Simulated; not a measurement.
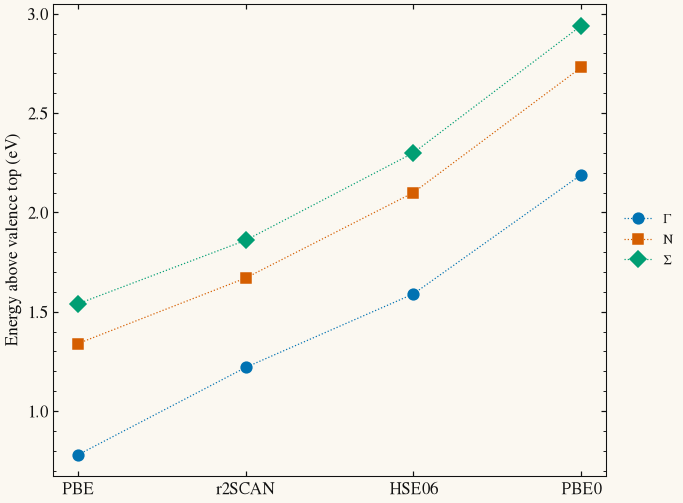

Lowest conduction level at each named k point, counted from the valence-band top at Γ, by several methods on one cell of In2GaP3 (ordered alloy on zincblende lattice), space group I-4m2 (No. 119), 6 atoms in the primitive cell, relaxed with r2SCAN; a = 4.059 Å, c = 17.367 Å (tetragonal axes). All runs are without spin-orbit coupling and carry no moments. In reduced coordinates of the cell that was run, N is (0, 0.5, −0.5) and Σ is (−0.264, 0.264, −0.264).

Does PBE0 shift these levels rigidly from PBE?

Answer. The shifts are +1.41 eV at Γ, +1.39 eV at N and +1.40 eV at Σ, and at points that aren't plotted +1.25 eV (X), +1.28 eV (Z), +1.28 eV (P) and +1.26 eV (Y): over the named points that both runs hold, a spread of 0.16 eV on a mean of 1.32 eV, so one shift describes them well.

How do the methods rank at Γ?

Answer. From low to high: PBE 0.78, r2SCAN 1.22, HSE06 1.59, PBE0 2.19 eV.

Do the methods agree on which of these conduction levels is lowest?

Answer. Yes: all put it at Γ.

| method | program | Γ (eV) | N (eV) | Σ (eV) |
| --- | --- | --- | --- | --- |
| PBE | unnamed code | 0.78 | 1.34 | 1.54 |
| r2SCAN | unnamed code | 1.22 | 1.67 | 1.86 |
| HSE06 | unnamed code | 1.59 | 2.10 | 2.30 |
| PBE0 | unnamed code | 2.19 | 2.73 | 2.94 |

Settings. PBE: built-in PAW set, 8×8×8 k mesh, 420 eV cutoff, Fermi-Dirac smearing of 0.02 eV. r2SCAN: built-in PAW set, 8×8×8 k mesh, 500 eV cutoff, fixed occupations. HSE06: built-in PAW set, 6×6×6 k mesh, 420 eV cutoff, fixed occupations. PBE0: built-in PAW set, 6×6×6 k mesh, 420 eV cutoff, fixed occupations.

Spin-orbit coupling is left out, which matters for In. The cell was built by a generator and needn't be a form met in nature. r2SCAN, HSE06 and PBE0: the PAW data sets were made with another functional. LDA, GGA and most meta-GGA functionals understate gaps. HSE06 and PBE0: the k mesh is thin for exact exchange. In reduced coordinates of the cell that was run, X is (−0.5, 0.5, 0), Z is (0.5, 0.5, −0.5), P is (−0.25, 0.75, −0.25) and Y is (−0.5, 0.5, −0.027).

Wall times with 6 atoms in the input: PBE band structure, 12 s; r2SCAN single point, 16 s; HSE06 single point, 8.5 min; PBE0 single point, 10 min. They ran on 4 threads of Intel Xeon Platinum 8259CL (Skylake/Cascade Lake). Launch command: `dft run input.yaml --threads 4 --pin off --max-ram 6451MiB --backend cpu --events-out ev --progress --plain --runs-dir out`. Each time covers all that its run computed. The hosts were shared, and the program was a development build.
